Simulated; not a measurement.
# CoSi2/AlP/NiSi2: conductance against the thickness of the layer

Aim: the conductance of CoSi2/AlP/NiSi2 junctions as the barrier thickens. The lower electrode is CoSi2 fluorite(111) turned by 180 degrees (type B), the upper one NiSi2 fluorite(111); the barrier is AlP zinc blende(111) (whole bilayers). In the first transport cell, after relaxation, the nearest pair of electrode and barrier is Si–P at 2.30 Å, along the normal, at the lower face and Si–Al at 2.50 Å, along the normal, at the upper one. All share a net of side 3.79 Å, which strains the lower electrode by +0.0 %, the upper one by -1.3 % and the barrier by -2.7 %, against typed lattice constants near PBE's. The first steps treat the bulk electrodes alone.

Method: PBE DFT, plane waves, PAW files, in the first sound run; inputs show where later runs differ.

### 1. The starting structure

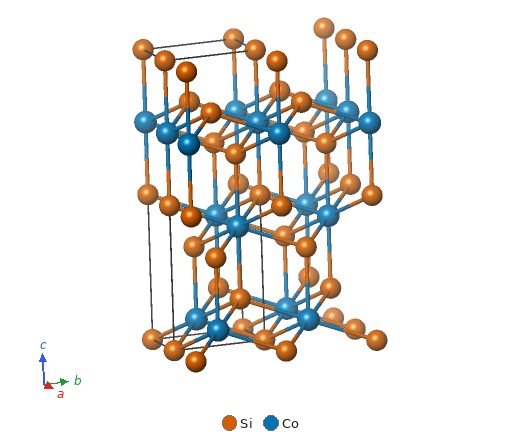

The cell as given, slightly off an axis (silicon orange, cobalt blue). 2×2×1 cells are drawn. Bonds to atoms that aren't drawn are left out. Some periodic images of atoms are drawn too.

### 2. Layer spacing of the electrode

The electrode is held to the junction's net and relaxed along the normal; its spacing is used for the ideal lead layers.

input.yaml

```yaml
crystal:
  lattice:
    - [3.79, 0.0, 0.0]
    - [-1.895, 3.2822362803, 0.0]
    - [0.0, 0.0, 9.283950671]
  atoms:
    - { symbol: Si, position: [0.0, 0.0, 0.0] }
    - { symbol: Co, position: [0.6666666667, 0.3333333333, 0.0833333333] }
    - { symbol: Si, position: [0.3333333333, 0.6666666667, 0.1666666667] }
    - { symbol: Si, position: [0.6666666667, 0.3333333333, 0.3333333333] }
    - { symbol: Co, position: [0.3333333333, 0.6666666667, 0.4166666667] }
    - { symbol: Si, position: [0.0, 0.0, 0.5] }
    - { symbol: Si, position: [0.3333333333, 0.6666666667, 0.6666666667] }
    - { symbol: Co, position: [0.0, 0.0, 0.75] }
    - { symbol: Si, position: [0.6666666667, 0.3333333333, 0.8333333333] }
kpoints:
  mp_grid: { grid: [12, 12, 3] }
scf:
  occupations: { method: fermi_dirac, width: 0.1 }
  max_iter: 150
hamiltonian:
  xc: pbe
relax:
  f_tol: 0.01
  max_steps: 40
  cell: { fix: [a, b, angles] }
```

On the command line:

```sh
$ dft run input.yaml --threads 8 --pin off --max-ram 24576MiB --backend cpu --events-out ev --progress --plain --runs-dir out
```

Numbers of over 12 decimals in the logs are rounded to 6 here.

Log:

```text
Engine: dft, aarch64-unknown-linux-gnu
Pseudopotentials: kind: paw
Pseudopotential: Si, paw, valence charge 4, recommended cutoff 420 eV (normal), Si.paw
Pseudopotential: Co, paw, valence charge 17, recommended cutoff 420 eV (normal), Co.paw
Functional definition: PBE
  parameter kappa = 0.804
  parameter beta = 0.066725
  exchange = pbe_x(kappa = kappa, mu = beta*pi^2/3)
  correlation = pbe_c(beta = beta)
Crystal: 9 atoms, lattice volume = 115.489 Å³
Basis set: ecut = 420 eV, 2263 PW (Γ), exchange–correlation on 54×54×128 points (8 copies of the dense FFT grid, shifted against one another)
Bands: 47, of which v1, the nominal top of the filled ones, is band 38 counted from 1 (37 counted from 0)
Symmetry: 36 space group operations
Space group: R-3m (ITA 166), of the structure as read, at distance tolerance 4.9e-5 Å
k-points: 50 of 432
Non-local potential: Si, projectors of the file, l = 0: 2, l = 1: 2, l = 2: 2
Non-local potential: Co, projectors of the file, l = 0: 3, l = 1: 2, l = 2: 3, l = 3: 1
PAW form: soft (Blöchl's): semilocal exchange-correlation on the pseudo side does not see the compensation charge
PAW one-centre angular grid: Si, 110 points (default); XC on 64 Gauss nodes
PAW one-centre angular grid: Co, 590 points (default); XC on 64 Gauss nodes
Initial density: superposition of atomic densities (neutral atoms: chi_scale 0, normalization atom), corrected by the library's trained network
Initial wavefunctions: pseudopotential atomic-orbital guess
Functional: x = pbe(κ = 0.804, μ = 0.219515), c = pbe(β = 0.066725)
SCF iter   1: F=—  HF=-19197.599360 eV  |F-HF|=—  |Δ(HF+E_count)|=         —  Δρ=5.14e-3  dr2=3.20e-2  ethr=1.77e-3  ⟨swp⟩=7.2  Hψ=9819  notcnv=0  defer=5
preconditioner: auto → Kerker (q_TF=auto, 2.539 Å⁻¹)  [metal: Δε(μ)=0.034 eV  Ē_g=7.159 eV  σ=0.100 eV  W_gap=0.08  n_scr=36 (ndim 8)  ℏωp=24.7 eV  f_vac=0.003  D(μ)=2.88/eV (n_scr^D=24)]
SCF iter   2: F=—  HF=-19197.598567 eV  |F-HF|=—  |Δ(HF+E_count)|=   7.93e-4  Δρ=3.70e-3  dr2=1.84e-2  ethr=4.27e-5  ⟨swp⟩=1.8  Hψ=3257  notcnv=0  defer=7
SCF iter   3: F=—  HF=-19197.599733 eV  |F-HF|=—  |Δ(HF+E_count)|=   1.17e-3  Δρ=5.10e-3  dr2=1.98e-2  ethr=2.45e-5  ⟨swp⟩=2.0  Hψ=3289  notcnv=0  defer=9
SCF iter   4: F=—  HF=-19197.598310 eV  |F-HF|=—  |Δ(HF+E_count)|=   1.42e-3  Δρ=2.27e-3  dr2=4.23e-3  ethr=2.45e-5  ⟨swp⟩=1.0  Hψ=2295  notcnv=0  defer=9
SCF iter   5: F=—  HF=-19197.598059 eV  |F-HF|=—  |Δ(HF+E_count)|=   2.51e-4  Δρ=1.00e-3  dr2=8.12e-4  ethr=5.63e-6  ⟨swp⟩=1.0  Hψ=2295  notcnv=0  defer=9
SCF iter   6: F=—  HF=-19197.598008 eV  |F-HF|=—  |Δ(HF+E_count)|=   5.14e-5  Δρ=1.72e-4  dr2=2.54e-5  ethr=1.08e-6  ⟨swp⟩=1.9  Hψ=2653  notcnv=0  defer=9
SCF iter   7: F=—  HF=-19197.597964 eV  |F-HF|=—  |Δ(HF+E_count)|=   4.37e-5  Δρ=5.28e-5  dr2=2.54e-6  ethr=3.39e-8  ⟨swp⟩=2.2  Hψ=3289  notcnv=0  defer=9
SCF iter   8: F=-19197.597964 eV  HF=-19197.597964 eV  |F-HF|=6.46e-8  |Δ(HF+E_count)|=   5.60e-8  Δρ=9.54e-6  dr2=7.22e-8  ethr=1.33e-10  ⟨swp⟩=3.5  Hψ=9910  notcnv=0
SCF 1 converged in 8 iterations: F = -19197.597964 eV  dr2 = 7.22e-8
  greatest PAW one-centre occupation: 1.000 electrons in one spin orbital (limit 2), on the Co atom at site 7 (counted from 0), in its partial waves of l = 0
relax step   1: F+E_penalty+E_count = -19197.59796371 eV  Δ(F+E_penalty+E_count) = +0.000e0 eV  max|allowed force component| = 1.347e-2 eV/Å  Δτ_max = 0.0000 Å  P = +0.036 GPa  Ω = 115.489 Å³  fix = [a, b, alpha, beta, gamma]  reactions: a +0.157, b +0.157 GPa  (8 SCF iters, dr2 threshold 1.00e-7 eV, accepted)
Crystal: 9 atoms, lattice volume = 115.427 Å³
Initial density: handed on by an earlier stage of this run
Initial wavefunctions: those handed on with the density
iter 1 solved again at ethr=5.57e-9 eV; its pass at ethr=3.10e-3 eV (dr2=4.18e-6 eV) is discarded
SCF iter   1: F=—  HF=-19197.598145 eV  |F-HF|=—  |Δ(HF+E_count)|=         —  Δρ=9.10e-5  dr2=4.55e-6  ethr=5.57e-9  ⟨swp⟩=3.3  Hψ=11513  notcnv=0
preconditioner: auto → Kerker (q_TF=auto, 2.539 Å⁻¹)  [metal: Δε(μ)=0.028 eV  Ē_g=7.172 eV  σ=0.100 eV  W_gap=0.07  n_scr=36 (ndim 8)  ℏωp=24.7 eV  f_vac=0.000  D(μ)=2.85/eV (n_scr^D=24)]
SCF iter   2: F=—  HF=-19197.598101 eV  |F-HF|=—  |Δ(HF+E_count)|=   4.45e-5  Δρ=4.98e-5  dr2=1.94e-6  ethr=5.57e-9  ⟨swp⟩=1.0  Hψ=2352  notcnv=0
SCF iter   3: F=—  HF=-19197.598100 eV  |F-HF|=—  |Δ(HF+E_count)|=   1.55e-7  Δρ=1.18e-5  dr2=2.03e-7  ethr=2.58e-9  ⟨swp⟩=1.2  Hψ=2604  notcnv=0
iter 4 did not close the SCF: its close was put off for the readings that it lacked (scf_convergence_deferred on its scf_iter line)
SCF iter   4: F=-19197.598100 eV  HF=-19197.598100 eV  |F-HF|=1.78e-8  |Δ(HF+E_count)|=   5.86e-9  Δρ=5.19e-6  dr2=3.85e-8  ethr=2.71e-10  ⟨swp⟩=2.3  Hψ=3483  notcnv=0
iter 5 did not close the SCF: its close was put off for the readings that it lacked (scf_convergence_deferred on its scf_iter line)
SCF iter   5: F=-19197.598100 eV  HF=-19197.598100 eV  |F-HF|=2.29e-9  |Δ(HF+E_count)|=   7.07e-9  Δρ=3.14e-6  dr2=9.51e-9  ethr=5.14e-11  ⟨swp⟩=2.0  Hψ=3290  notcnv=0
SCF iter   6: F=-19197.598100 eV  HF=-19197.598100 eV  |F-HF|=1.16e-10  |Δ(HF+E_count)|=   1.98e-9  Δρ=8.96e-7  dr2=6.44e-10  ethr=1.27e-11  ⟨swp⟩=2.0  Hψ=6844  notcnv=0
SCF 2 converged in 6 iterations: F = -19197.598100 eV  dr2 = 6.44e-10
relax step   2: F+E_penalty+E_count = -19197.59810050 eV  Δ(F+E_penalty+E_count) = -1.368e-4 eV  max|allowed force component| = 9.292e-3 eV/Å  Δτ_max = 0.0008 Å  P = +0.133 GPa  Ω = 115.427 Å³  energy of the carried Pulay correction = +2.742e-5 eV  fix = [a, b, alpha, beta, gamma]  reactions: a +0.232, b +0.232 GPa  (6 SCF iters, dr2 threshold 1.07e-7 eV, accepted)
Crystal: 9 atoms, lattice volume = 115.377 Å³
iter 1 solved again at ethr=8.70e-9 eV; its pass at ethr=3.10e-3 eV (dr2=6.53e-6 eV) is discarded
SCF iter   1: F=—  HF=-19197.598209 eV  |F-HF|=—  |Δ(HF+E_count)|=         —  Δρ=9.63e-5  dr2=6.53e-6  ethr=8.70e-9  ⟨swp⟩=2.6  Hψ=10463  notcnv=0
preconditioner: auto → Kerker (q_TF=auto, 2.539 Å⁻¹)  [metal: Δε(μ)=0.030 eV  Ē_g=7.175 eV  σ=0.100 eV  W_gap=0.07  n_scr=36 (ndim 8)  ℏωp=24.7 eV  f_vac=0.000  D(μ)=2.85/eV (n_scr^D=24)]
SCF iter   2: F=—  HF=-19197.598164 eV  |F-HF|=—  |Δ(HF+E_count)|=   4.49e-5  Δρ=5.52e-5  dr2=2.76e-6  ethr=8.70e-9  ⟨swp⟩=1.0  Hψ=2350  notcnv=0
SCF iter   3: F=—  HF=-19197.598164 eV  |F-HF|=—  |Δ(HF+E_count)|=   3.83e-7  Δρ=1.20e-5  dr2=1.52e-7  ethr=3.68e-9  ⟨swp⟩=2.3  Hψ=3367  notcnv=0
SCF iter   4: F=—  HF=-19197.598164 eV  |F-HF|=—  |Δ(HF+E_count)|=   1.20e-8  Δρ=4.22e-6  dr2=2.97e-8  ethr=2.02e-10  ⟨swp⟩=2.1  Hψ=3562  notcnv=0
iter 5 did not close the SCF: its close was put off for the readings that it lacked (scf_convergence_deferred on its scf_iter line)
SCF iter   5: F=-19197.598164 eV  HF=-19197.598164 eV  |F-HF|=5.46e-10  |Δ(HF+E_count)|=   7.18e-9  Δρ=2.64e-6  dr2=7.15e-9  ethr=3.97e-11  ⟨swp⟩=2.0  Hψ=3262  notcnv=0
SCF iter   6: F=-19197.598164 eV  HF=-19197.598164 eV  |F-HF|=4.73e-11  |Δ(HF+E_count)|=   1.93e-9  Δρ=7.43e-7  dr2=6.09e-10  ethr=9.53e-12  ⟨swp⟩=2.5  Hψ=7718  notcnv=0
SCF 3 converged in 6 iterations: F = -19197.598164 eV  dr2 = 6.09e-10
relax step   3: F+E_penalty+E_count = -19197.59816391 eV  Δ(F+E_penalty+E_count) = -6.342e-5 eV  max|allowed force component| = 1.409e-3 eV/Å  Δτ_max = 0.0011 Å  P = +0.211 GPa  Ω = 115.377 Å³  energy of the carried Pulay correction = +4.952e-5 eV  fix = [a, b, alpha, beta, gamma]  reactions: a +0.308, b +0.308 GPa  (6 SCF iters, dr2 threshold 1.05e-8 eV, accepted)
Initial wavefunctions: pseudopotential atomic-orbital guess (no wavefunctions were taken with the density)
iter 1 solved again at ethr=4.41e-6 eV; its pass at ethr=3.10e-3 eV (dr2=3.30e-3 eV) is discarded
SCF iter   1: F=—  HF=-19197.598175 eV  |F-HF|=—  |Δ(HF+E_count)|=         —  Δρ=4.41e-6  dr2=4.11e-9  ethr=4.41e-6  ⟨swp⟩=2.9  Hψ=14659  notcnv=0
eigensolver tolerance schedule: the retry pair's looser diagonalisation over-reported the residual by 803901.53 of it (diagonalisation noise at an unbounded share of the residual, at the tolerance the schedule requests for it); recorded, not acted on — ethr = c·dr2/N_el stays at c = 1.0e-1
preconditioner: auto → Kerker (q_TF=auto, 2.539 Å⁻¹)  [metal: Δε(μ)=0.029 eV  Ē_g=7.175 eV  σ=0.100 eV  W_gap=0.07  n_scr=36 (ndim 8)  ℏωp=24.7 eV  f_vac=0.000  D(μ)=2.85/eV (n_scr^D=24)]
SCF iter   2: F=—  HF=-19197.598124 eV  |F-HF|=—  |Δ(HF+E_count)|=   5.02e-5  Δρ=1.77e-6  dr2=1.70e-9  ethr=5.48e-12  ⟨swp⟩=4.0  Hψ=6975  notcnv=0
SCF iter   3: F=—  HF=-19197.598124 eV  |F-HF|=—  |Δ(HF+E_count)|=  7.64e-11  Δρ=8.33e-7  dr2=6.67e-10  ethr=2.27e-12  ⟨swp⟩=2.0  Hψ=4217  notcnv=0
SCF iter   4: F=—  HF=-19197.598124 eV  |F-HF|=—  |Δ(HF+E_count)|=  6.55e-11  Δρ=4.80e-7  dr2=1.67e-10  ethr=1.00e-12  ⟨swp⟩=2.1  Hψ=3198  notcnv=0
iter 5 did not close the SCF: its close was put off for the readings that it lacked (scf_convergence_deferred on its scf_iter line)
SCF iter   5: F=-19197.598124 eV  HF=-19197.598124 eV  |F-HF|=1.82e-11  |Δ(HF+E_count)|=  3.64e-12  Δρ=1.71e-7  dr2=3.81e-11  ethr=1.00e-12  ⟨swp⟩=1.0  Hψ=2350  notcnv=0
iter 6 did not close the SCF: its close was put off for the readings that it lacked (scf_convergence_deferred on its scf_iter line)
SCF iter   6: F=-19197.598124 eV  HF=-19197.598124 eV  |F-HF|=1.09e-11  |Δ(HF+E_count)|=  1.82e-11  Δρ=1.10e-7  dr2=1.04e-11  ethr=1.00e-12  ⟨swp⟩=1.0  Hψ=2350  notcnv=0
iter 7 did not close the SCF: its close was put off for the readings that it lacked (scf_convergence_deferred on its scf_iter line)
SCF iter   7: F=-19197.598124 eV  HF=-19197.598124 eV  |F-HF|=1.09e-11  |Δ(HF+E_count)|=    0.00e0  Δρ=4.08e-8  dr2=1.55e-12  ethr=1.00e-12  ⟨swp⟩=1.0  Hψ=2350  notcnv=0
iter 8 did not close the SCF: its close was put off for the readings that it lacked (scf_convergence_deferred on its scf_iter line)
SCF iter   8: F=-19197.598124 eV  HF=-19197.598124 eV  |F-HF|=3.64e-12  |Δ(HF+E_count)|=  3.64e-12  Δρ=1.51e-8  dr2=1.99e-13  ethr=1.00e-12  ⟨swp⟩=1.0  Hψ=2350  notcnv=0
SCF iter   9: F=-19197.598124 eV  HF=-19197.598124 eV  |F-HF|=0.00e0  |Δ(HF+E_count)|=  3.64e-12  Δρ=4.78e-9  dr2=1.87e-14  ethr=1.00e-12  ⟨swp⟩=1.0  Hψ=4901  notcnv=0
SCF 4 converged in 9 iterations: F = -19197.598124 eV  dr2 = 1.87e-14
relax step   4: F+E_penalty+E_count = -19197.59812448 eV  Δ(F+E_penalty+E_count) = +3.944e-5 eV  max|allowed force component| = 1.413e-3 eV/Å  Δτ_max = 0.0000 Å  P = +0.211 GPa  Ω = 115.377 Å³  fix = [a, b, alpha, beta, gamma]  reactions: a +0.308, b +0.308 GPa  stress off target by 1.65e-2 GPa on what of the cell is left free  SCF on the basis re-selected at this cell (its energy is not comparable with the rows above)  (9 SCF iters)
basis re-selected at this cell: Δ(F+E_penalty+E_count) = +3.944e-5 eV, ΔP = -0.001 GPa vs the last step (what re-selecting the basis moved, of the pressure what is left beyond the Pulay correction that the steps carried, after the strain that the cell walked since its last selection, with what the two solves' SCF thresholds leave and, on support functions, any second-order correction that the steps lacked; it is no m [...]
SCF converged after 9 iterations
Free energy (F): -19197.598124 eV
Harris-Foulkes:  -19197.598124 eV  (|F-HF|=0.00e0)
Internal energy: -19197.500720 eV  (E = F + TS)
E sigma→0 (E₀):  -19197.549422 eV
Entropy (-TS):   -0.097404 eV (-10.823 meV/atom)
Fermi energy:    12.858932 eV
--- Per-component energies (eV) ---
  E_band       = -853.648307
  E_kinetic    = 1642.316520
  E_local      = -12292.666121  (includes V_loc(G=0)·N_el)
  E_nonlocal   = 1503.684763
  E_hartree    = 5348.254374
  E_xc         = -822.203579
  E_vxc        = -915.638002  (∫ρ·V_xc dr)
  E_paw        = -7624.287514  (= ΣΔE_a)
  E_vpaw       = -1487.854680  (= ΣTr[D̂ρ^β])
  E_aug_tail   = 0.000468  (compensation charges beyond the density's cutoff)
  E_ewald      = -6952.599630
  E_smearing   = -0.097404  (= −TS)
  E_closure    = -0.000000  (closes the sum)
  Σ components = -19197.598124   (vs F -19197.598124, Δ=0.00e0)
--- Forces (eV/Å), atoms counted from 1 ---
  atom   1  Si    -0.00000000     0.00000000     0.00141315
  atom   2  Co    -0.00000000    -0.00000000    -0.00000000
  atom   3  Si     0.00000000    -0.00000000    -0.00141315
  atom   4  Si    -0.00000000     0.00000000     0.00141315
  atom   5  Co    -0.00000000    -0.00000000     0.00000000
  atom   6  Si    -0.00000000    -0.00000000    -0.00141315
  atom   7  Si    -0.00000000     0.00000000     0.00141315
  atom   8  Co    -0.00000000     0.00000000     0.00000000
  atom   9  Si     0.00000000    -0.00000000    -0.00141315
  max |Σ_I F_I| component: 6.17e-17 eV/Å
--- Stress (GPa, compression-positive) ---
        0.307715      -0.000000       0.000000
       -0.000000       0.307715       0.000000
       -0.000000       0.000000       0.016473
  P = ⅓ Tr σ = 0.2106 GPa (2.106 kbar)
--- Relaxed structure (3 steps of the walk, 3 accepted, 1 SCFs on fresh bases) ---
  F+E_penalty+E_count = -19197.59812448 eV   max|allowed force component| = 1.413e-3 eV/Å   (the final SCF, on the basis selected at the relaxed cell)
  cell:  # Å, volume = 115.3769 Å³
    - [3.790000, 0, 0.0]
    - [-1.895000, 3.282236, 0.0]
    - [0.0, 0.0, 9.274915]
  atoms:
    - { symbol: Si, position: [0, 0, 0.000203447] }
    - { symbol: Co, position: [0.666667, 0.333333, 0.083333] }
    - { symbol: Si, position: [0.333333, 0.666667, 0.166463] }
    - { symbol: Si, position: [0.666667, 0.333333, 0.333537] }
    - { symbol: Co, position: [0.333333, 0.666667, 0.416667] }
    - { symbol: Si, position: [0, 0, 0.499797] }
    - { symbol: Si, position: [0.333333, 0.666667, 0.666870] }
    - { symbol: Co, position: [0, 0, 0.750000] }
    - { symbol: Si, position: [0.666667, 0.333333, 0.833130] }
```

Run time: 8.4 s. Hardware: 8 threads of Arm Neoverse V2, shared host; peak memory 0.71 GiB.

This run has no spin polarisation, although Co can carry a moment.

Little changed from the start: no atom moved by 0.005 Å and no cell edge by 0.1 %.

Numbers from this step:

* free energy: -19197.5981 eV
* Fermi energy: 12.86 eV
* pressure: 0.2106 GPa

[end of part 1 of 8]

[Logs are printed without paths, hosts, clocks, repeated set-up lines and the standing remarks that a program may print on its own settings, such as how far it seeks lower states.]

[Hosts, paths, dates, database ids (printed as entryN), source tags and the programs' standing remarks are cut or masked in the printed files.]
